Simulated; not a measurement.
Single-point calculation of GaN

GaN (P6₃mc, 4 atoms in the cell), computed with DFT, PBE, plane waves, PAW, no spin polarisation.

The structure was built on a prototype by a generator. The geometry comes from this level: r2SCAN. It belongs to a series of runs on one base structure; here: scf.occupations = cold 0.001. Figures and captions count atoms from 1; the log counts them from 0 in places.

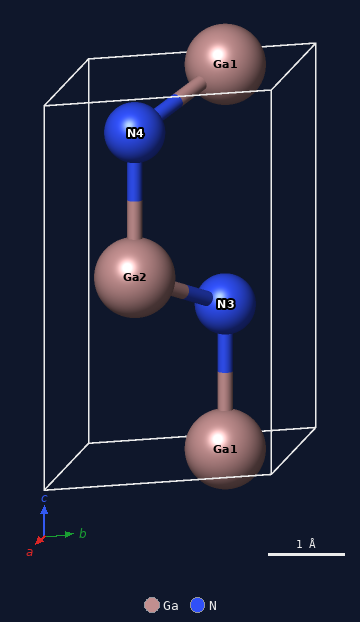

Figure 1. The structure as given in the input (ball-and-stick view of the cell of the calculation, seen slightly off an axis; atoms are numbered from 1 in the order of the input). An atom can appear more than once, as a periodic image. Near neighbours in the periodic cell (some may lie outside the picture): Ga has 4 N at 1.95 Å; N has 4 Ga at 1.95 Å.

Results in brief:

| quantity | value |
| --- | --- |
| outcome | converged |
| space group (tolerance 0.01 Å) | P6₃mc (186) |
| electrons treated | 36 |
| free energy | −8335.8041 eV |
| Fermi energy | 10.732 eV |
| gap on the k-point mesh | 1.93 eV |
| pressure | 6.19 GPa |
| largest force (length of the vector) | 0.005 eV/Å |
| hardware | 4 threads of Arm Neoverse V2, 128 GiB of memory available, shared host |
| wall time | 0.71 s (CPU time 2.1 s) |
| peak memory | 0.33 GiB |

Settings noted for this run: scf.occupations = cold 0.001. The cell is under a pressure of 6.2 GPa at this level, so it is not at its volume of zero pressure.

Input:
```yaml
crystal:
  lattice:
    - [3.1831493765, 0.0, 0.0]
    - [-1.5915746883, 2.7566882241, 0.0]
    - [0.0, 0.0, 5.18362526]
  atoms:
    - { symbol: Ga, position: [0.3333333333, 0.6666666667, -0.0008868102] }
    - { symbol: Ga, position: [0.6666666667, 0.3333333333, 0.4991131898] }
    - { symbol: "N", position: [0.3333333333, 0.6666666667, 0.3758868102] }
    - { symbol: "N", position: [0.6666666667, 0.3333333333, 0.8758868102] }
kpoints:
  mp_grid: { grid: [6, 6, 4] }
hamiltonian:
  xc: pbe
scf:
  occupations: { method: cold, width: 0.001 }
  n_extra_bands: 5
output:
  forces: true
  stress: true
  eigenvalues: true
```

Command:
```bash
dft run input.yaml --threads 4 --pin off --max-ram 3686MiB --backend cpu --events-out ev --progress --plain --runs-dir out
```

Output:
```
scf.n_extra_bands = 5 over 18 filled bands (N_el = 36.0): the run solves 23 bands
Engine: dft, aarch64-unknown-linux-gnu
Pseudopotentials: kind: paw
Pseudopotential: Ga, paw, valence charge 13, recommended cutoff 420 eV (normal), Ga.paw
Pseudopotential: N, paw, valence charge 5, recommended cutoff 420 eV (normal), N.paw
Functional definition: PBE
  parameter kappa = 0.804
  parameter beta = 0.06672455060314922
  exchange = pbe_x(kappa = kappa, mu = beta*pi^2/3)
  correlation = pbe_c(beta = beta)
Crystal: 4 atoms, lattice volume = 45.486 Å³
Basis set: ecut = 420 eV, 893 PW (Γ), exchange–correlation on 48×48×72 points (8 copies of the dense FFT grid, shifted against one another)
Bands: 23, of which v1, the nominal top of the filled ones, is band 18 counted from 1 (17 counted from 0)
Symmetry: 12 space group operations
Space group: P63mc (ITA 186), of the structure as read, at distance tolerance 3.6e-5 Å
k-points: 21 of 144 (time reversal used)
Non-local potential: Ga, projectors of the file, l = 0: 2, l = 1: 2, l = 2: 3, l = 3: 1
Non-local potential: N, projectors of the file, l = 0: 2, l = 1: 2, l = 2: 1
PAW form: soft (Blöchl's): semilocal exchange-correlation on the pseudo side does not see the compensation charge
PAW one-centre angular grid: Ga, 590 points (default); XC on 64 Gauss nodes
PAW one-centre angular grid: N, 110 points (default); XC on 64 Gauss nodes
Initial density: superposition of atomic densities (neutral atoms: chi_scale 0, normalization atom), corrected by the library's trained network
Initial wavefunctions: pseudopotential atomic-orbital guess
Functional: x = pbe(κ = 0.804, μ = 0.2195149727645171), c = pbe(β = 0.06672455060314922)
SCF iter   1: F=—  HF=-8335.803275 eV  |F-HF|=—  |Δ(HF+E_count)|=         —  Δρ=7.82e-4  dr2=1.31e-4  ethr=1.77e-3  ⟨swp⟩=5.1  Hψ=1998  notcnv=0
preconditioner: auto → Resta (q_TF=auto, 2.624 Å⁻¹)  ε∞=4.7  [insulator: Δε(μ)=1.927 eV  Ē_g=17.239 eV  σ=0.001 eV  W_gap=1.00  n_scr=22 (ndim 8)  ℏωp=33.0 eV  f_vac=0.009  D(μ)=0.00/eV (n_scr^D=0)  ε∞_Penn≈4.7]
SCF iter   2: F=—  HF=-8335.803923 eV  |F-HF|=—  |Δ(HF+E_count)|=   6.48e-4  S|Δr|=    0.00e0  Δρ=3.94e-4  dr2=2.53e-5  ethr=3.63e-7  ⟨swp⟩=3.0  Hψ=1203  notcnv=0  defer=21
SCF iter   3: F=—  HF=-8335.804037 eV  |F-HF|=—  |Δ(HF+E_count)|=   1.14e-4  S|Δr|=    0.00e0  Δρ=1.85e-4  dr2=7.10e-6  ethr=7.03e-8  ⟨swp⟩=2.3  Hψ=918  notcnv=0  defer=21
SCF iter   4: F=—  HF=-8335.804065 eV  |F-HF|=—  |Δ(HF+E_count)|=   2.79e-5  S|Δr|=    0.00e0  Δρ=4.66e-5  dr2=7.68e-7  ethr=1.97e-8  ⟨swp⟩=2.0  Hψ=924  notcnv=0  defer=21
SCF iter   5: F=-8335.804067 eV  HF=-8335.804067 eV  |F-HF|=2.20e-7  |Δ(HF+E_count)|=   1.70e-6  S|Δr|=    0.00e0  Δρ=1.72e-5  dr2=9.76e-8  ethr=2.78e-10  ⟨swp⟩=5.0  Hψ=2230  notcnv=0
SCF 1 converged in 5 iterations: F = -8335.804067 eV  dr2 = 9.76e-8
  greatest PAW one-centre occupation: 0.995 electrons in one spin orbital (limit 2), on the Ga atom at site 1 (counted from 0), in its partial waves of l = 2
```

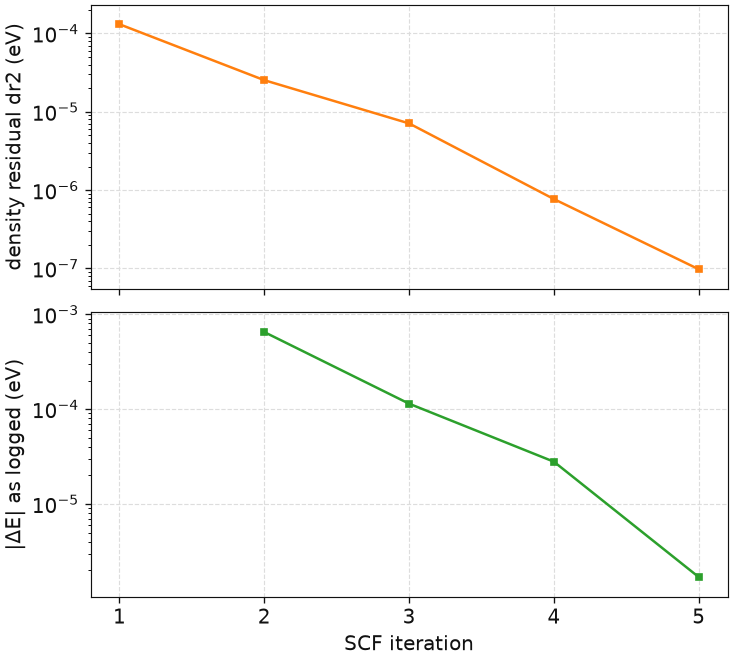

Figure 2. Convergence of the self-consistent field: density residual dr2 and size of the energy change against the SCF iteration. The residual falls at every step.

```
SCF converged after 5 iterations
Stability not checked: this state was not tested for a lower state beside it, because cold or Methfessel-Paxton smearing, or corrected tetrahedra, fill the levels in a way that the test cannot read (fill_not_monotonic; see scf.lower_state_search)
Free energy (F): -8335.804067 eV
Harris-Foulkes:  -8335.804067 eV  (|F-HF|=2.20e-7)
Internal energy: -8335.804067 eV  (E = F + TS)
E sigma→0 (E₀):  -8335.804067 eV
Fermi energy:    10.732302 eV
Step filling:    the computed levels leave a gap of 1.9328 eV = 1932.8 smearing widths at the electron count; against every level under it full and every level over it empty, smearing changes F+E_penalty+E_count by +0.00e0 meV and its σ→0 estimate by +0.00e0 meV
--- Per-component energies (eV) ---
  E_band       = -7.934691
  E_kinetic    = 494.967960
  E_local      = -3897.469535  (includes V_loc(G=0)·N_el)
  E_nonlocal   = 948.879647
  E_hartree    = 1794.577383
  E_xc         = -257.804848
  E_vxc        = -268.562324  (∫ρ·V_xc dr)
  E_paw        = -4240.822425  (= ΣΔE_a)
  E_vpaw       = -874.898046  (= ΣTr[D̂ρ^β])
  E_aug_tail   = 0.000124  (compensation charges beyond the density's cutoff)
  E_ewald      = -3178.132374
  E_smearing   = -0.000000  (= −TS)
  E_closure    = -0.000000  (closes the sum)
  Σ components = -8335.804067   (vs F -8335.804067, Δ=0.00e0)
--- Forces (eV/Å), atoms counted from 1 ---
  atom   1  Ga     0.00000000     0.00000000     0.00455002
  atom   2  Ga    -0.00000000    -0.00000000     0.00455002
  atom   3  N      0.00000000     0.00000000    -0.00453730
  atom   4  N      0.00000000    -0.00000000    -0.00453730
  max |Σ_I F_I| component: 2.54e-5 eV/Å
--- Stress (GPa, compression-positive) ---
        6.181630       0.000000       0.000000
        0.000000       6.181630       0.000000
        0.000000       0.000000       6.198873
  P = ⅓ Tr σ = 6.1874 GPa (61.874 kbar)
--- Band table (eV; the first three rows and the last of 21) ---
  k-point 0: bands = ["-6.2496", "-5.3380", "-3.7266", "-3.7115", "-3.7115", "-3.6500", "-3.6500", "-3.4572", "-3.4572", "-3.3587", "-3.3587", "-2.1071", "2.6883", "8.7280", "8.7280", "9.7264", "9.7652", "9.7652", "11.6980", "14.0441", "18.9809", "19.6884", "19.6884"]
  k-point 1: bands = ["-6.0744", "-5.4118", "-3.7078", "-3.7078", "-3.6691", "-3.6639", "-3.6639", "-3.4379", "-3.4379", "-3.3687", "-3.3687", "-2.6565", "3.7427", "8.2267", "8.8728", "8.8728", "9.6066", "9.6066", "12.8970", "14.1501", "18.5884", "19.3283", "19.7735"]
  k-point 2: bands = ["-5.6885", "-5.6885", "-3.6907", "-3.6907", "-3.6907", "-3.6907", "-3.3988", "-3.3988", "-3.3988", "-3.3988", "-3.3724", "-3.3724", "5.9153", "5.9153", "9.2335", "9.2335", "9.2335", "9.2335", "14.0356", "14.0356", "18.2587", "18.2587", "20.2012"]
  k-point 20: bands = ["-5.1668", "-5.1668", "-3.5913", "-3.5913", "-3.5751", "-3.5751", "-3.4364", "-3.4364", "-3.4124", "-3.4124", "-1.6621", "-1.6621", "3.5890", "3.5890", "5.5561", "5.5561", "8.2848", "8.2848", "16.2029", "16.2029", "17.1009", "17.1009", "18.8394"]
```

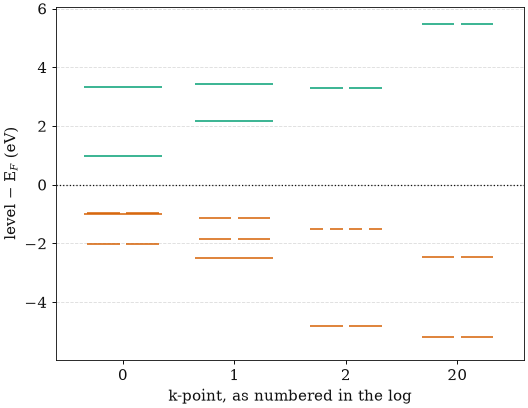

Figure 3. Kohn–Sham levels near the Fermi level (dotted) at the few k-points that the log prints; levels within 0.02 eV of each other stand side by side. Among these points the highest filled and lowest empty levels are 1.93 eV apart, which is the gap on the mesh.
